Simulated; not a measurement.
**Run report: In2O3, band-structure calculation (part 2 of 2)**

In2O3 (R-3c, 10 atoms in the cell); DFT, HSE06, plane waves, PAW, no spin polarisation; cutoff 420 eV, 4×4×4 k-mesh, fixed occupations. The structure was built on a prototype by a generator. The geometry comes from this level: r2SCAN (a point of a series of strains). It belongs to a series of runs on one base structure; here: hydrostatic strain -3.0%.

Geometry of the input (Å; fractional positions):
```
2.6712  1.5422  4.7087
-2.6712  1.5422  4.7087
0.0000  -3.0844  4.7087
In 0.8583  0.8583  0.8583
In 0.3583  0.3583  0.3583
In 0.1417  0.1417  0.1417
In 0.6417  0.6417  0.6417
O  0.4549  0.0451  0.7500
O  0.0451  0.7500  0.4549
O  0.5451  0.9549  0.2500
O  0.2500  0.5451  0.9549
O  0.9549  0.2500  0.5451
O  0.7500  0.4549  0.0451
```

Output, continued:
```
--- Forces (eV/Å), atoms counted from 1 ---
  atom   1  In     0.00000000     0.00000000    -0.01532726
  atom   2  In    -0.00000000     0.00000000    -0.01532726
  atom   3  In    -0.00000000    -0.00000000     0.01532726
  atom   4  In     0.00000000    -0.00000000     0.01532726
  atom   5  O     -0.03924253     0.00000000    -0.00000000
  atom   6  O      0.01962126     0.03398503     0.00000000
  atom   7  O      0.03924253     0.00000000     0.00000000
  atom   8  O     -0.01962126     0.03398503     0.00000000
  atom   9  O     -0.01962126    -0.03398503    -0.00000000
  atom  10  O      0.01962126    -0.03398503    -0.00000000
  max |Σ_I F_I| component: 1.04e-17 eV/Å
--- Stress (GPa, compression-positive) ---
       20.053767       0.000000       0.000000
        0.000000      20.053767       0.000000
        0.000000       0.000000      16.300501
  P = ⅓ Tr σ = 18.8027 GPa (188.027 kbar)
--- Band table (eV; the first three rows and the last of 13) ---
  k-point 0: bands = ["-10.6912", "-9.5879", "-9.5879", "-9.3223", "-9.3223", "-9.2376", "-4.3545", "-4.3545", "-4.1512", "-4.1512", "-4.0594", "-3.9318", "-3.8925", "-3.8925", "-3.8381", "-3.8381", "-3.7557", "-3.7557", "-3.5976", "-3.5870", "-3.5870", "-3.5748", "-3.2768", "-3.2768", "-2.4107", "-2.4107", "2.8431", "3.1918", "4.4471", "4.4471", "5.2505", "5.8508", "5.9450", "5.9450", "6.0469", "8.3044", "8.3044", "8.5113", "8.5505", "8.5505", "8.7924", "8.7924", "9.1898", "9.1898", "12.5348", "16.7506", "18.1318", "18.8769", "20.8856", "20.8856"]
  k-point 1: bands = ["-10.4866", "-9.5663", "-9.5472", "-9.5161", "-9.3666", "-9.2927", "-4.3010", "-4.2734", "-4.1526", "-4.1442", "-4.0565", "-3.9790", "-3.8938", "-3.8811", "-3.8645", "-3.8456", "-3.7798", "-3.7663", "-3.6606", "-3.6050", "-3.5829", "-3.3975", "-3.3297", "-3.2247", "-2.7074", "-2.5216", "3.1350", "3.2326", "3.9089", "4.9650", "5.2167", "5.8664", "6.5766", "6.7367", "6.9418", "7.0686", "7.7803", "7.8088", "8.4814", "8.5497", "8.6921", "8.7620", "8.8849", "9.0850", "14.0551", "17.5133", "17.7701", "18.2039", "19.4281", "19.9036"]
  k-point 2: bands = ["-9.9987", "-9.9987", "-9.4774", "-9.4774", "-9.4244", "-9.4244", "-4.2364", "-4.2364", "-4.0846", "-4.0846", "-4.0282", "-4.0282", "-3.9923", "-3.9923", "-3.8302", "-3.8302", "-3.7615", "-3.7615", "-3.6084", "-3.6084", "-3.5823", "-3.5823", "-3.1191", "-3.1191", "-2.8731", "-2.8731", "3.3850", "3.3850", "4.3895", "4.3895", "5.8323", "5.8323", "6.4719", "6.4719", "7.4132", "7.4132", "7.9308", "7.9308", "7.9947", "7.9947", "8.3761", "8.3761", "9.0307", "9.0307", "16.4313", "16.4313", "17.4973", "17.4973", "19.8933", "19.8933"]
  k-point 12: bands = ["-10.0138", "-10.0138", "-9.4579", "-9.4579", "-9.4579", "-9.4579", "-4.2023", "-4.2023", "-4.2023", "-4.2023", "-4.1409", "-4.1409", "-3.9171", "-3.9171", "-3.9171", "-3.9171", "-3.6218", "-3.6218", "-3.6218", "-3.6218", "-3.4682", "-3.4682", "-2.9635", "-2.9635", "-2.9635", "-2.9635", "3.5325", "3.5325", "5.2126", "5.2126", "5.7504", "5.7504", "5.7504", "5.7504", "6.7011", "6.7011", "7.7917", "7.7917", "7.7917", "7.7917", "8.9381", "8.9381", "8.9381", "8.9381", "15.7428", "15.7428", "19.2509", "19.2509", "19.6702", "19.6702"]
```

File rho_z.tsv:
```
# z_ang	rho[e/angstrom^3]
# format = dft-planar-average/11
# lattice	2.671206408	1.542221739	4.708709965
# lattice	-2.671206408	1.542221739	4.708709965
# lattice	0.000000000	-3.084443478	4.708709965
# sites	10
# site	49	0.000000000	-0.000000000	12.124212209
# site	49	0.000000000	-0.000000000	5.061147261
# site	49	0.000000000	-0.000000000	2.001917686
# site	49	0.000000000	-0.000000000	9.064982633
# site	8	1.094577055	-1.542221739	5.885887456
# site	8	-1.882891731	-0.176820666	5.885887456
# site	8	-1.094577055	1.542221739	8.240242439
# site	8	-0.788314677	-1.719042405	8.240242438
# site	8	1.882891731	0.176820666	8.240242439
# site	8	0.788314677	1.719042405	5.885887456
0.000000	7.321230e-1
0.140725	7.359621e-1
0.281450	7.474689e-1
0.422176	7.641815e-1
0.562901	7.789942e-1
0.703626	7.842981e-1
0.844351	7.779888e-1
0.985077	7.635905e-1
1.125802	7.464975e-1
1.266527	7.324327e-1
1.407252	7.269080e-1
1.547977	7.324327e-1
1.688703	7.464975e-1
1.829428	7.635905e-1
1.970153	7.779888e-1
2.110878	7.842981e-1
2.251604	7.789942e-1
2.392329	7.641815e-1
2.533054	7.474689e-1
2.673779	7.359621e-1
2.814504	7.321230e-1
2.955230	7.359621e-1
3.095955	7.474689e-1
3.236680	7.641815e-1
3.377405	7.789942e-1
3.518131	7.842981e-1
3.658856	7.779888e-1
3.799581	7.635905e-1
3.940306	7.464975e-1
4.081031	7.324327e-1
4.221757	7.269080e-1
4.362482	7.324327e-1
4.503207	7.464975e-1
4.643932	7.635905e-1
4.784658	7.779888e-1
4.925383	7.842981e-1
5.066108	7.789942e-1
5.206833	7.641815e-1
5.347558	7.474689e-1
5.488284	7.359621e-1
```

File v_z.tsv:
```
# z_ang	v_es[eV]	v_tot[eV]
# format = dft-planar-average/11
# xc	hse06
# density_cutoff_ev	1680
# datasets	In=:simpson_from_first_knot:soft:fock:shift=0	O=:simpson_from_first_knot:soft:fock:shift=0
# lattice	2.671206408	1.542221739	4.708709965
# lattice	-2.671206408	1.542221739	4.708709965
# lattice	0.000000000	-3.084443478	4.708709965
# sites	10
# site	49	0.000000000	-0.000000000	12.124212209
# site	49	0.000000000	-0.000000000	5.061147261
# site	49	0.000000000	-0.000000000	2.001917686
# site	49	0.000000000	-0.000000000	9.064982633
# site	8	1.094577055	-1.542221739	5.885887456
# site	8	-1.882891731	-0.176820666	5.885887456
# site	8	-1.094577055	1.542221739	8.240242439
# site	8	-0.788314677	-1.719042405	8.240242438
# site	8	1.882891731	0.176820666	8.240242439
# site	8	0.788314677	1.719042405	5.885887456
0.000000	4.846601e0	-4.691345e0
0.140725	4.983608e0	-4.550347e0
0.281450	5.355517e0	-4.172931e0
0.422176	5.890773e0	-3.630091e0
0.562901	6.324027e0	-3.174723e0
0.703626	6.376372e0	-3.091610e0
0.844351	6.157934e0	-3.287226e0
0.985077	5.891310e0	-3.542805e0
1.125802	5.580168e0	-3.862877e0
1.266527	5.240365e0	-4.235110e0
1.407252	5.080762e0	-4.415273e0
1.547977	5.240365e0	-4.235110e0
1.688703	5.580168e0	-3.862877e0
1.829428	5.891310e0	-3.542805e0
1.970153	6.157934e0	-3.287226e0
2.110878	6.376372e0	-3.091610e0
2.251604	6.324027e0	-3.174723e0
2.392329	5.890773e0	-3.630091e0
2.533054	5.355517e0	-4.172931e0
2.673779	4.983608e0	-4.550347e0
2.814504	4.846601e0	-4.691345e0
2.955230	4.983608e0	-4.550347e0
3.095955	5.355517e0	-4.172931e0
3.236680	5.890773e0	-3.630091e0
3.377405	6.324027e0	-3.174723e0
3.518131	6.376372e0	-3.091610e0
3.658856	6.157934e0	-3.287226e0
3.799581	5.891310e0	-3.542805e0
3.940306	5.580168e0	-3.862877e0
4.081031	5.240365e0	-4.235110e0
4.221757	5.080762e0	-4.415273e0
4.362482	5.240365e0	-4.235110e0
4.503207	5.580168e0	-3.862877e0
4.643932	5.891310e0	-3.542805e0
4.784658	6.157934e0	-3.287226e0
4.925383	6.376372e0	-3.091610e0
5.066108	6.324027e0	-3.174723e0
5.206833	5.890773e0	-3.630091e0
5.347558	5.355517e0	-4.172931e0
5.488284	4.983608e0	-4.550347e0
```

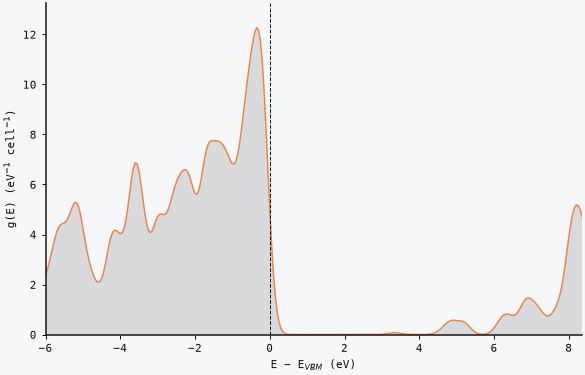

Fig. 1: Density of states (the curve is built from the levels of the k mesh with Gaussians 0.4 eV wide, which also blur the band edges), with energies from the valence-band top. There is a gap of 3.35 eV on the k-point mesh. Small ripples come from the finite k-point mesh.

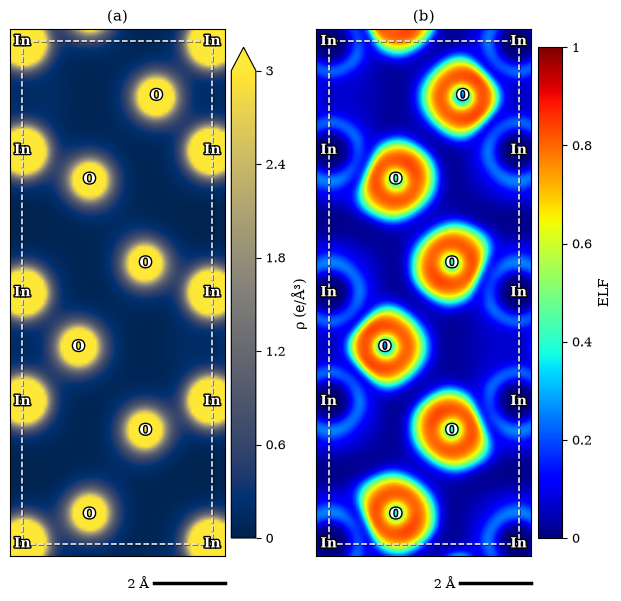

Fig. 2: (a) valence electron density; (b) ELF on the (100) plane of the conventional cell. Atoms in the plane: In and O. In–O (2.06 Å): ρ at the midpoint is about 0.63 e/Å³; the ELF is about 0.15 at the midpoint. In–O (2.20 Å): ρ at the midpoint is about 0.47 e/Å³; the ELF is about 0.15 at the midpoint. Away from the nuclei the density in this plane falls to 0.02 e/Å³ at its lowest. The fields are those of the smooth PAW valence density.

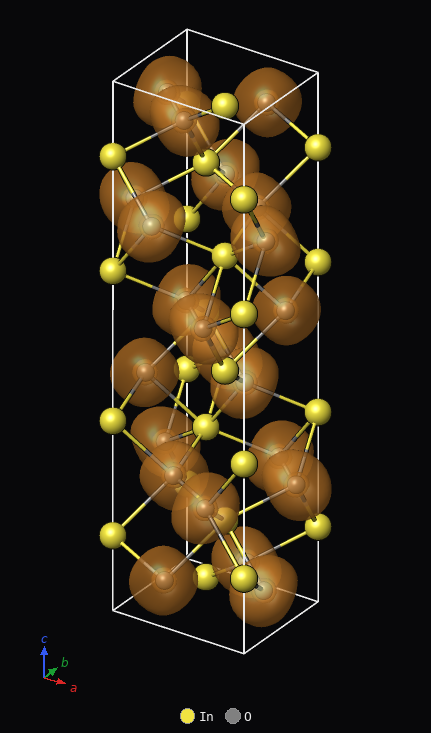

Fig. 3: Isosurface of the electron localisation function at 0.65 (orange), seen slightly off an axis. Core shells and regions of very low density are left out. Sticks mark near contacts. The outline is the cell set on symmetry axes. Values along the shortest contacts: In–O (2.06 Å): the ELF is about 0.15 at the midpoint. In–O (2.20 Å): the ELF is about 0.15 at the midpoint.

The HSE06 single point behind this (10 atoms in its input) needed 69 s of wall time on one NVIDIA H100 GPU, with 2 threads of AMD EPYC 7R13 (Zen 3). The host was shared, so the time is rough. The program was a development build.
